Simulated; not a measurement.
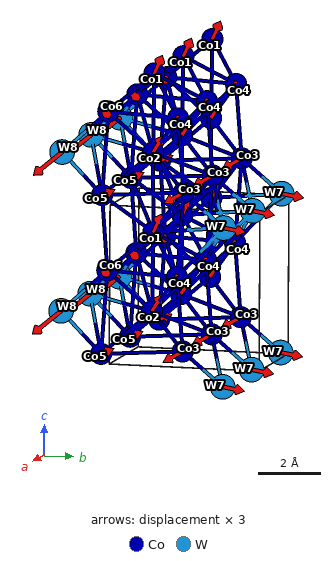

This is a relaxation of solid Co$_{3}$W (a generated structure, set up in P1) (coarse preliminary run). The starting structure is drawn; red arrows show the displacements (the part carried along by the change of the cell is left out), 3 times their true length.

The picture is a ball-and-stick view of the cell of the calculation, repeated 3 × 1 × 2 with one cell outlined, seen slightly off an axis.

Method: DFT PBE, scalar-relativistic, plane waves, PAW. (plane-wave cutoff 420 eV; k-point mesh 6 × 4 × 4; occupations gaussian; smearing width 0.2 eV; collinear spin; cell and atoms relaxed; force threshold 0.025 eV/Å; at most 60 steps)

> What happened in the run?

W8 moves most relative to the cell: 0.49 Å along [3 −1 −1]. Largest moves by element: W 0.49 Å, Co 0.29 Å. Cell: a 3.472 → 3.519 Å (+1.4 %), b 5.149 → 5.157 Å (+0.1 %), c 5.244 → 5.254 Å (+0.2 %), α 89.7° → 90.0°, β 91.3° → 90.0°, γ 87.8° → 90.0°. Volume +1.8 %. Among the contacts that change: Co1–Co3 2.999 → 2.509 Å, Co3–W7 2.136 → 2.585 Å, Co1–Co6 2.099 → 2.508 Å, Co6–W8 2.205 → 2.586 Å. The space group (tolerance 0.01 Å) goes from P1 (No. 1) to Pmmm (No. 47). After 4 accepted moves (5 points after the start) the energy has fallen by 395 meV per atom. The largest force component goes from 3.9 to 0.0028 eV/Å. Pressure: 21.43 GPa at the start and 0.10 GPa at the end. The SCF was repeated once at an unchanged geometry on a basis and grid sized afresh for the cell, which shifted the energy by 0.3 meV per atom at most. The run took 3 min on 4 threads of Intel(R) Xeon(R) 6975P-C (Granite Rapids), on a shared host, peak memory 0.92 GiB.
